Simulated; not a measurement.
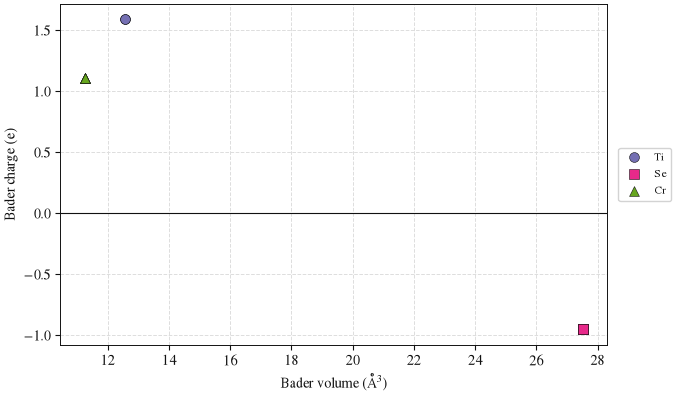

Write a caption with the findings.

Bader charges of the atoms (positive: electrons lost), against the volumes of their basins. System: TiCr$_{2}$Se$_{4}$, space group Fd-3m, 14 atoms in the cell, a structure borrowed from another compound. DFT with r2SCAN, PAW plane waves, no spin polarisation, 6×6×6 k mesh, 500 eV cutoff.

The Bader charges are Ti +1.59 e, Cr +1.11 e and Se −0.95 e. Summed over the cell, Cr gives up most (4.4 e) and Se takes most (7.6 e). Se has the largest basins, 27.5 Å³ on average, and Cr the smallest, 11.3 Å³.

The structure was built from a prototype or by substitution, so it need not be a known phase.

Run time: the run behind this (14 atoms in its input) took 3.1 min of wall time on one thread (processor not recorded). The program was a development build.
